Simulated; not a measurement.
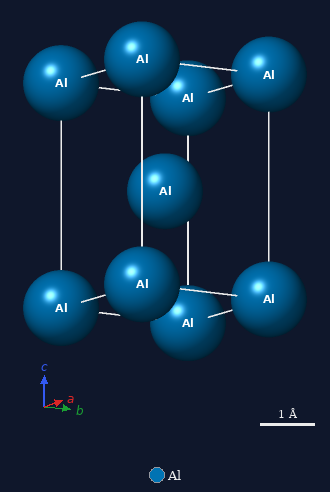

The starting structure (spheres-only view of the cell 2 times as large as that of the calculation, set on its symmetry axes, seen at an oblique angle).

## Run report: Al, geometry relaxation

Al (I4/mmm, 1 atom in the cell), computed with DFT PBE, scalar-relativistic, plane waves, PAW, no spin polarisation.

The structure was made by swapping elements on the sites of another compound; it need not be a known phase. It belongs to a series of runs on one base structure; here: indium (bct) type (I4/mmm, No. 139).

### Output
```
Engine: dft, x86_64-unknown-linux-gnu
Pseudopotentials: kind: paw
Pseudopotential: Al, paw, valence charge 3, recommended cutoff 420 eV (normal), Al.paw
Functional definition: PBE
  parameter kappa = 0.804
  parameter beta = 0.06672455060314922
  exchange = pbe_x(kappa = kappa, mu = beta*pi^2/3)
  correlation = pbe_c(beta = beta)
Crystal: 1 atoms, lattice volume = 17.139 Å³
Basis set: ecut = 420 eV, 339 PW (Γ), exchange–correlation on 40×40×40 points (8 copies of the dense FFT grid, shifted against one another)
Bands: 6, of which v1, the nominal top of the filled ones, is band 2 counted from 1 (1 counted from 0)
Symmetry: 16 space group operations
Space group: I4/mmm (ITA 139), of the structure as read, at distance tolerance 2.6e-5 Å
k-points: 1639 of 21952
Non-local potential: Al, projectors of the file, l = 0: 2, l = 1: 2, l = 2: 1
PAW form: soft (Blöchl's): semilocal exchange-correlation on the pseudo side does not see the compensation charge
PAW one-centre angular grid: Al, 110 points (default); XC on 64 Gauss nodes
Initial density: superposition of atomic densities (neutral atoms: chi_scale 0, normalization atom), corrected by the library's trained network
Initial wavefunctions: pseudopotential atomic-orbital guess
Functional: x = pbe(κ = 0.804, μ = 0.2195149727645171), c = pbe(β = 0.06672455060314922)
SCF iter   1: F=—  HF=-537.489964 eV  |F-HF|=—  |Δ(HF+E_count)|=         —  Δρ=5.56e-4  dr2=3.32e-5  ethr=1.77e-3  ⟨swp⟩=4.7  Hψ=84382  notcnv=0
preconditioner: auto → none  [metal: Δε(μ)=0.011 eV  Ē_g=12.875 eV  σ=0.100 eV  W_gap=0.06  n_scr=0 (ndim 8)  ℏωp=15.5 eV  f_vac=0.000  D(μ)=0.41/eV (n_scr^D=0)]
SCF iter   2: F=—  HF=-537.490011 eV  |F-HF|=—  |Δ(HF+E_count)|=   4.73e-5  Δρ=2.69e-4  dr2=7.23e-6  ethr=1.11e-6  ⟨swp⟩=2.0  Hψ=24889  notcnv=0
iter 3 did not close the SCF: its close was put off for the readings that it lacked (scf_convergence_deferred on its scf_iter line)
SCF iter   3: F=-537.490020 eV  HF=-537.490020 eV  |F-HF|=4.14e-9  |Δ(HF+E_count)|=   8.92e-6  Δρ=1.30e-5  dr2=2.41e-8  ethr=2.41e-7  ⟨swp⟩=1.5  Hψ=10312  notcnv=0
iter 4 did not close the SCF: its close was put off for the readings that it lacked (scf_convergence_deferred on its scf_iter line)
SCF iter   4: F=-537.490020 eV  HF=-537.490020 eV  |F-HF|=9.45e-11  |Δ(HF+E_count)|=   3.21e-9  Δρ=4.48e-6  dr2=3.03e-9  ethr=8.03e-10  ⟨swp⟩=1.5  Hψ=10077  notcnv=0
iter 5 did not close the SCF: its close was put off for the readings that it lacked (scf_convergence_deferred on its scf_iter line)
SCF iter   5: F=-537.490020 eV  HF=-537.490020 eV  |F-HF|=1.48e-12  |Δ(HF+E_count)|=  2.02e-10  Δρ=2.35e-7  dr2=1.09e-11  ethr=1.01e-10  ⟨swp⟩=1.1  Hψ=9261  notcnv=0
SCF iter   6: F=-537.490020 eV  HF=-537.490020 eV  |F-HF|=0.00e0  |Δ(HF+E_count)|=  1.93e-12  Δρ=5.22e-8  dr2=5.59e-13  ethr=1.00e-12  ⟨swp⟩=2.0  Hψ=31894  notcnv=0
SCF 1 converged in 6 iterations: F = -537.490020 eV  dr2 = 5.59e-13
  greatest PAW one-centre occupation: 0.448 electrons in one spin orbital (limit 2), on the Al atom at site 0 (counted from 0), in its partial waves of l = 0
relax step   1: F+E_penalty+E_count = -537.49001985 eV  Δ(F+E_penalty+E_count) = +0.000e0 eV  max|allowed force component| = 0.000e0 eV/Å  Δτ_max = 0.0000 Å  P = -2.391 GPa  Ω = 17.139 Å³  (6 SCF iters, dr2 threshold 1.00e-7 eV, accepted)
Crystal: 1 atoms, lattice volume = 16.398 Å³
Basis set: ecut = 420 eV, 331 PW (Γ), exchange–correlation on 40×40×40 points (8 copies of the dense FFT grid, shifted against one another)
Initial density: handed on by an earlier stage of this run
Initial wavefunctions: those handed on with the density
iter 1 solved again at ethr=1.37e-5 eV; its pass at ethr=3.10e-3 eV (dr2=4.10e-4 eV) is discarded
SCF iter   1: F=—  HF=-537.501641 eV  |F-HF|=—  |Δ(HF+E_count)|=         —  Δρ=1.62e-3  dr2=4.15e-4  ethr=1.37e-5  ⟨swp⟩=1.1  Hψ=99905  notcnv=0
preconditioner: auto → none  [metal: Δε(μ)=0.011 eV  Ē_g=13.249 eV  σ=0.100 eV  W_gap=0.06  n_scr=0 (ndim 8)  ℏωp=15.9 eV  f_vac=0.000  D(μ)=0.39/eV (n_scr^D=0)]
SCF iter   2: F=—  HF=-537.501420 eV  |F-HF|=—  |Δ(HF+E_count)|=   2.21e-4  Δρ=7.79e-4  dr2=9.53e-5  ethr=1.37e-5  ⟨swp⟩=1.0  Hψ=9834  notcnv=0
SCF iter   3: F=—  HF=-537.501374 eV  |F-HF|=—  |Δ(HF+E_count)|=   4.60e-5  Δρ=1.47e-5  dr2=2.43e-8  ethr=3.33e-9  ⟨swp⟩=4.4  Hψ=57410  notcnv=0
SCF iter   4: F=-537.501374 eV  HF=-537.501374 eV  |F-HF|=1.77e-10  |Δ(HF+E_count)|=   7.28e-9  Δρ=1.44e-6  dr2=1.73e-10  ethr=8.09e-10  ⟨swp⟩=2.0  Hψ=27050  notcnv=0
SCF 2 converged in 4 iterations: F = -537.501374 eV  dr2 = 1.73e-10
  greatest PAW one-centre occupation: 0.447 electrons in one spin orbital (limit 2), on the Al atom at site 0 (counted from 0), in its partial waves of l = 0
relax step   2: F+E_penalty+E_count = -537.50137400 eV  Δ(F+E_penalty+E_count) = -1.135e-2 eV  max|allowed force component| = 0.000e0 eV/Å  Δτ_max = 0.0000 Å  P = +0.537 GPa  Ω = 16.398 Å³  energy of the carried Pulay correction = +2.607e-4 eV  (4 SCF iters, dr2 threshold 1.00e-7 eV, accepted)
Crystal: 1 atoms, lattice volume = 16.475 Å³
iter 1 solved again at ethr=5.15e-7 eV; its pass at ethr=3.10e-3 eV (dr2=1.55e-5 eV) is discarded
SCF iter   1: F=—  HF=-537.502603 eV  |F-HF|=—  |Δ(HF+E_count)|=         —  Δρ=3.33e-4  dr2=1.45e-5  ethr=5.15e-7  ⟨swp⟩=2.0  Hψ=99524  notcnv=0
preconditioner: auto → none  [metal: Δε(μ)=0.002 eV  Ē_g=13.207 eV  σ=0.100 eV  W_gap=0.01  n_scr=0 (ndim 8)  ℏωp=15.8 eV  f_vac=0.000  D(μ)=0.45/eV (n_scr^D=0)]
SCF iter   2: F=—  HF=-537.502623 eV  |F-HF|=—  |Δ(HF+E_count)|=   2.04e-5  Δρ=1.61e-4  dr2=3.27e-6  ethr=4.83e-7  ⟨swp⟩=1.0  Hψ=9834  notcnv=0
SCF iter   3: F=-537.502622 eV  HF=-537.502622 eV  |F-HF|=1.27e-9  |Δ(HF+E_count)|=   6.57e-7  Δρ=4.72e-6  dr2=1.87e-9  ethr=3.33e-9  ⟨swp⟩=3.2  Hψ=33178  notcnv=0
the search or the solves at the SCF's close seem to have found levels that the self-consistency loop had missed (the run counts 1). By its estimate they hold under 1e-12 electrons; where the run keeps them, the occupations were computed again with them
SCF 3 converged in 3 iterations: F = -537.502622 eV  dr2 = 1.87e-9
  greatest PAW one-centre occupation: 0.446 electrons in one spin orbital (limit 2), on the Al atom at site 0 (counted from 0), in its partial waves of l = 0
relax step   3: F+E_penalty+E_count = -537.50262247 eV  Δ(F+E_penalty+E_count) = -1.248e-3 eV  max|allowed force component| = 0.000e0 eV/Å  Δτ_max = 0.0000 Å  P = +0.106 GPa  Ω = 16.475 Å³  energy of the carried Pulay correction = +2.168e-4 eV  (3 SCF iters, dr2 threshold 1.00e-7 eV, accepted)
Crystal: 1 atoms, lattice volume = 16.479 Å³
iter 1 solved again at ethr=2.72e-7 eV; its pass at ethr=3.10e-3 eV (dr2=8.15e-6 eV) is discarded
SCF iter   1: F=—  HF=-537.503017 eV  |F-HF|=—  |Δ(HF+E_count)|=         —  Δρ=2.54e-4  dr2=7.42e-6  ethr=2.72e-7  ⟨swp⟩=2.0  Hψ=98936  notcnv=0
preconditioner: auto → none  [metal: Δε(μ)=0.013 eV  Ē_g=13.204 eV  σ=0.100 eV  W_gap=0.08  n_scr=0 (ndim 8)  ℏωp=15.8 eV  f_vac=0.000  D(μ)=0.41/eV (n_scr^D=0)]
SCF iter   2: F=—  HF=-537.503041 eV  |F-HF|=—  |Δ(HF+E_count)|=   2.38e-5  Δρ=1.25e-4  dr2=1.72e-6  ethr=2.47e-7  ⟨swp⟩=1.0  Hψ=9834  notcnv=0
SCF iter   3: F=-537.503042 eV  HF=-537.503042 eV  |F-HF|=9.67e-10  |Δ(HF+E_count)|=   2.86e-7  Δρ=4.06e-6  dr2=1.35e-9  ethr=3.33e-9  ⟨swp⟩=3.2  Hψ=32631  notcnv=0
SCF 4 converged in 3 iterations: F = -537.503042 eV  dr2 = 1.35e-9
relax step   4: F+E_penalty+E_count = -537.50304156 eV  Δ(F+E_penalty+E_count) = -4.191e-4 eV  max|allowed force component| = 0.000e0 eV/Å  Δτ_max = 0.0000 Å  P = +0.057 GPa  Ω = 16.479 Å³  energy of the carried Pulay correction = +2.029e-4 eV  (3 SCF iters, dr2 threshold 1.00e-7 eV, accepted)
Crystal: 1 atoms, lattice volume = 16.491 Å³
iter 1 solved again at ethr=2.48e-9 eV; its pass at ethr=3.10e-3 eV (dr2=7.43e-8 eV) is discarded
SCF iter   1: F=—  HF=-537.503016 eV  |F-HF|=—  |Δ(HF+E_count)|=         —  Δρ=2.42e-5  dr2=7.93e-8  ethr=2.48e-9  ⟨swp⟩=2.1  Hψ=92499  notcnv=0
preconditioner: auto → none  [metal: Δε(μ)=0.020 eV  Ē_g=13.197 eV  σ=0.100 eV  W_gap=0.11  n_scr=0 (ndim 8)  ℏωp=15.8 eV  f_vac=0.000  D(μ)=0.41/eV (n_scr^D=0)]
SCF iter   2: F=—  HF=-537.503039 eV  |F-HF|=—  |Δ(HF+E_count)|=   2.33e-5  Δρ=1.20e-5  dr2=1.91e-8  ethr=2.48e-9  ⟨swp⟩=1.0  Hψ=9845  notcnv=0
SCF iter   3: F=-537.503039 eV  HF=-537.503039 eV  |F-HF|=1.68e-11  |Δ(HF+E_count)|=   1.51e-8  Δρ=4.20e-7  dr2=1.21e-11  ethr=4.01e-10  ⟨swp⟩=3.1  Hψ=20327  notcnv=0
SCF 5 converged in 3 iterations: F = -537.503039 eV  dr2 = 1.21e-11
relax step   5: F+E_penalty+E_count = -537.50303901 eV  Δ(F+E_penalty+E_count) = +2.541e-6 eV  max|allowed force component| = 0.000e0 eV/Å  Δτ_max = 0.0000 Å  P = -0.001 GPa  Ω = 16.491 Å³  energy of the carried Pulay correction = +1.974e-4 eV  (3 SCF iters, dr2 threshold 1.20e-8 eV, accepted)
Initial wavefunctions: pseudopotential atomic-orbital guess (no wavefunctions were taken with the density)
iter 1 solved again at ethr=4.74e-9 eV; its pass at ethr=3.10e-3 eV (dr2=1.42e-7 eV) is discarded
SCF iter   1: F=—  HF=-537.502927 eV  |F-HF|=—  |Δ(HF+E_count)|=         —  Δρ=3.91e-5  dr2=2.12e-8  ethr=4.74e-9  ⟨swp⟩=3.1  Hψ=113485  notcnv=0
preconditioner: auto → none  [metal: Δε(μ)=0.020 eV  Ē_g=13.198 eV  σ=0.100 eV  W_gap=0.11  n_scr=0 (ndim 8)  ℏωp=15.8 eV  f_vac=0.000  D(μ)=0.41/eV (n_scr^D=0)]
SCF iter   2: F=—  HF=-537.502951 eV  |F-HF|=—  |Δ(HF+E_count)|=   2.37e-5  Δρ=1.97e-5  dr2=5.44e-9  ethr=7.07e-10  ⟨swp⟩=2.0  Hψ=12296  notcnv=0
SCF iter   3: F=—  HF=-537.502951 eV  |F-HF|=—  |Δ(HF+E_count)|=   7.30e-8  Δρ=4.42e-7  dr2=1.42e-11  ethr=1.81e-10  ⟨swp⟩=2.0  Hψ=12298  notcnv=0
SCF iter   4: F=-537.502951 eV  HF=-537.502951 eV  |F-HF|=0.00e0  |Δ(HF+E_count)|=  1.55e-11  Δρ=6.70e-8  dr2=2.84e-13  ethr=1.00e-12  ⟨swp⟩=4.4  Hψ=28458  notcnv=0
SCF 6 converged in 4 iterations: F = -537.502951 eV  dr2 = 2.84e-13
relax step   6: F+E_penalty+E_count = -537.50295096 eV  Δ(F+E_penalty+E_count) = +8.806e-5 eV  max|allowed force component| = 0.000e0 eV/Å  Δτ_max = 0.0000 Å  P = -0.005 GPa  Ω = 16.491 Å³  stress off target by 1.96e-2 GPa  SCF on the basis re-selected at this cell (its energy is not comparable with the rows above)  (4 SCF iters)
```

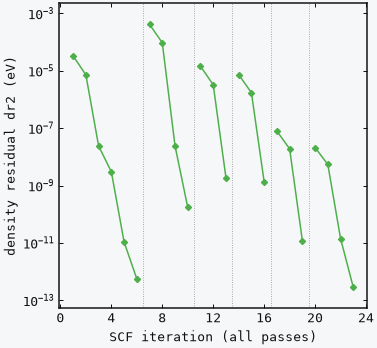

Convergence of the self-consistent field: density residual dr2 against the SCF iteration. The dotted lines part the SCF passes of the relaxation: geometry steps, rejected trials and re-solves on a re-selected basis. The 6 passes take 3 to 6 iterations each, 23 in all.

```
basis re-selected at this cell: Δ(F+E_penalty+E_count) = +8.806e-5 eV, ΔP = -0.004 GPa vs the last step (what re-selecting the basis moved, of the pressure what is left beyond the Pulay correction that the steps carried, after the strain that the cell walked since its last selection, with what the two solves' SCF thresholds leave and, on support functions, any second-order correction that the steps lacked; it is no measure of the basis error at this ecutwfc). This SCF's stress stands 1.96e-2 GPa from its target on what of the cell is left free (relax.cell.stress_tol is 5.00e-2 GPa) and its largest allowed force component is 0.00e0 eV/Å (relax.f_tol is 1.00e-2 eV/Å): within both
SCF converged after 4 iterations
Free energy (F): -537.502951 eV
Harris-Foulkes:  -537.502951 eV  (|F-HF|=0.00e0)
Internal energy: -537.500889 eV  (E = F + TS)
E sigma→0 (E₀):  -537.501920 eV
Entropy (-TS):   -0.002062 eV (-2.062 meV/atom)
Fermi energy:    7.947611 eV
--- Per-component energies (eV) ---
  E_band       = 10.582083
  E_kinetic    = 22.773319
  E_local      = 9.907732  (includes V_loc(G=0)·N_el)
  E_nonlocal   = 10.312499
  E_hartree    = 0.103881
  E_xc         = -39.733998
  E_vxc        = -28.960168  (∫ρ·V_xc dr)
  E_paw        = -467.335924  (= ΣΔE_a)
  E_vpaw       = -3.659058  (= ΣTr[D̂ρ^β])
  E_aug_tail   = -0.000002  (compensation charges beyond the density's cutoff)
  E_ewald      = -73.528395
  E_smearing   = -0.002062  (= −TS)
  E_closure    = 0.000000  (closes the sum)
  Σ components = -537.502951   (vs F -537.502951, Δ=0.00e0)
--- Forces (eV/Å), atoms counted from 1 ---
  atom   1  Al     0.00000000     0.00000000     0.00000000
  max |Σ_I F_I| component: 6.16e-33 eV/Å
--- Stress (GPa, compression-positive) ---
        0.001675      -0.000000      -0.000000
       -0.000000       0.001675       0.000000
       -0.000000       0.000000      -0.019647
  P = ⅓ Tr σ = -0.0054 GPa (-0.054 kbar)
--- Band table (eV; the first three rows and the last of 1639) ---
  k-point 0: bands = ["-3.1810", "20.4715", "20.4761", "20.4761", "22.0722", "22.0722"]
  k-point 1: bands = ["-3.1348", "19.9591", "19.9631", "20.1325", "21.9575", "22.6510"]
  k-point 2: bands = ["-2.9961", "19.1016", "19.1052", "19.3689", "21.6401", "23.7048"]
  k-point 1638: bands = ["5.0259", "6.3399", "13.1768", "13.5554", "13.5554", "17.0126"]
--- Relaxed structure (5 steps of the walk, 5 accepted, 1 SCFs on fresh bases) ---
  F+E_penalty+E_count = -537.50295096 eV   max|allowed force component| = 0.000e0 eV/Å   (the final SCF, on the basis selected at the relaxed cell)
  cell:  # Å, volume = 16.4910 Å³
    - [-1.428333448983944, 1.428333448983944, 2.0208185378688146]
    - [1.428333448983944, -1.428333448983944, 2.0208185378688146]
    - [1.428333448983944, 1.428333448983944, -2.0208185378688146]
  atoms:
    - { symbol: Al, position: [0.0, 0.0, 0.0] }
```

The run was set up as follows.

### The input
```yaml
crystal:
  lattice:
    - [-1.4122003936, 1.4122003936, 2.1484568852]
    - [1.4122003936, -1.4122003936, 2.1484568852]
    - [1.4122003936, 1.4122003936, -2.1484568852]
  atoms:
    - { symbol: Al, position: [0.0, 0.0, 0.0] }
basis:
  ecutwfc: 420
kpoints:
  mp_grid: { grid: [28, 28, 28] }
hamiltonian:
  xc: pbe
scf:
  occupations: { method: gaussian, width: 0.1 }
output:
  forces: true
  stress: true
  eigenvalues: true
relax:
  adjacent_minimum: "off"
  f_tol: 0.01
  max_steps: 80
  cell: { stress_tol: 0.05 }
```

### Key numbers

- outcome: converged
- space group (tolerance 0.01 Å): I4/mmm (139) → Fm-3m (225)
- electrons treated: 3
- free energy: −537.5030 eV
- Fermi energy: 7.948 eV
- gap on the k-point mesh: none (metallic)
- pressure: −0.01 GPa
- final volume: 16.49 Å³
- largest force (length of the vector) at the end: under 0.001 eV/Å
- final cell: a = 2.857 Å, b = 2.857 Å, c = 2.857 Å, α = 120.01°, β = 120.01°, γ = 89.98°
- hardware: 1 thread of an x86-64 CPU, shared host
- wall time: 60 s
- peak memory: 0.68 GiB
